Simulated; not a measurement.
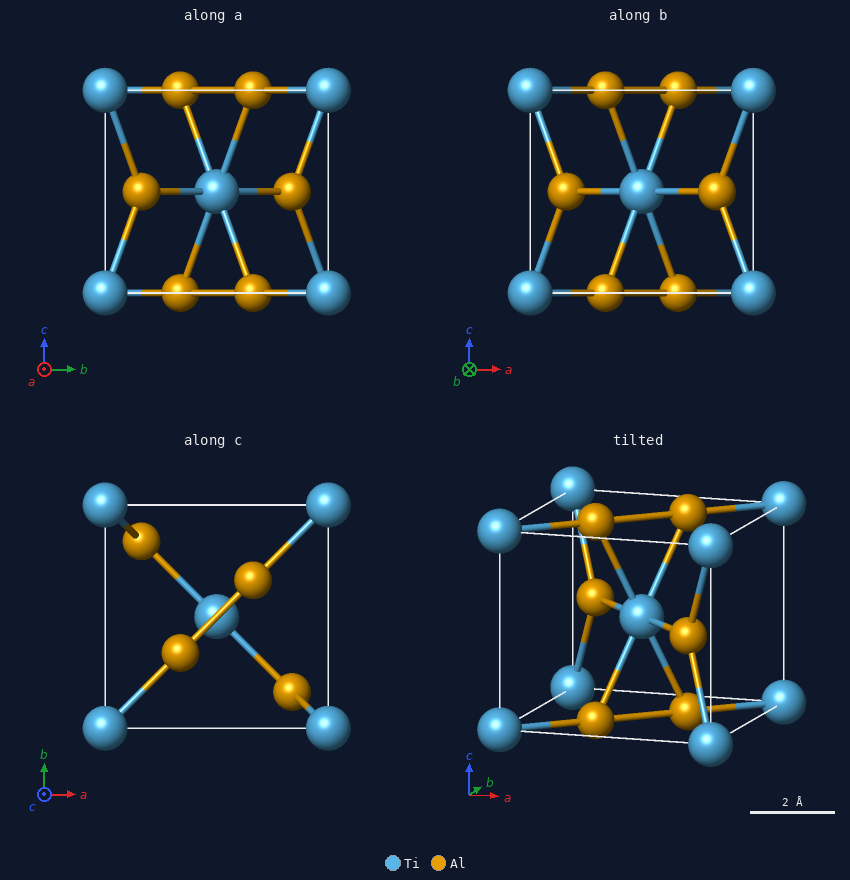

Crystal structure, ball-and-stick style, seen along the a axis, along the b axis, along the c axis and slightly off an axis. One conventional unit cell is framed, with atoms on its boundary repeated.

Lattice parameters: a = 5.3609 Å, b = 5.3609 Å, c = 4.8678 Å, α = 90.000°, β = 90.000°, γ = 90.000°.

Question: Turn the picture into a CIF in P1 with every atom of the cell, with free fractional coordinates to two decimals.

Answer:
```cif
data_structure
_symmetry_space_group_name_H-M 'P 1'
_symmetry_Int_Tables_number 1
_cell_length_a 5.3609
_cell_length_b 5.3609
_cell_length_c 4.8678
_cell_angle_alpha 90.000
_cell_angle_beta 90.000
_cell_angle_gamma 90.000
_cell_volume 139.90
loop_
_atom_site_label
_atom_site_type_symbol
_atom_site_fract_x
_atom_site_fract_y
_atom_site_fract_z
_atom_site_occupancy
Ti1 Ti 0.50 0.50 0.50 1
Ti2 Ti 0.00 0.00 0.00 1
Al1 Al 0.34 0.34 0.00 1
Al2 Al 0.66 0.66 0.00 1
Al3 Al 0.16 0.84 0.50 1
Al4 Al 0.84 0.16 0.50 1
```

The structure was taken from a random cell made by a generator, so it need not be a real form of the compound. The final geometry of a relaxation with DFT PBE, scalar-relativistic, plane waves, PAW is shown.

Cost: the PBE cell relaxation behind this (6 atoms in its input) needed 69 s on one thread of Arm Neoverse V1, with a peak memory of 0.52 GiB. Command: `dft run input.yaml --threads 1 --pin off --max-ram 2560MiB --backend cpu --events-out ev --progress --plain --runs-dir out`. The host was shared, and the program was a development build.
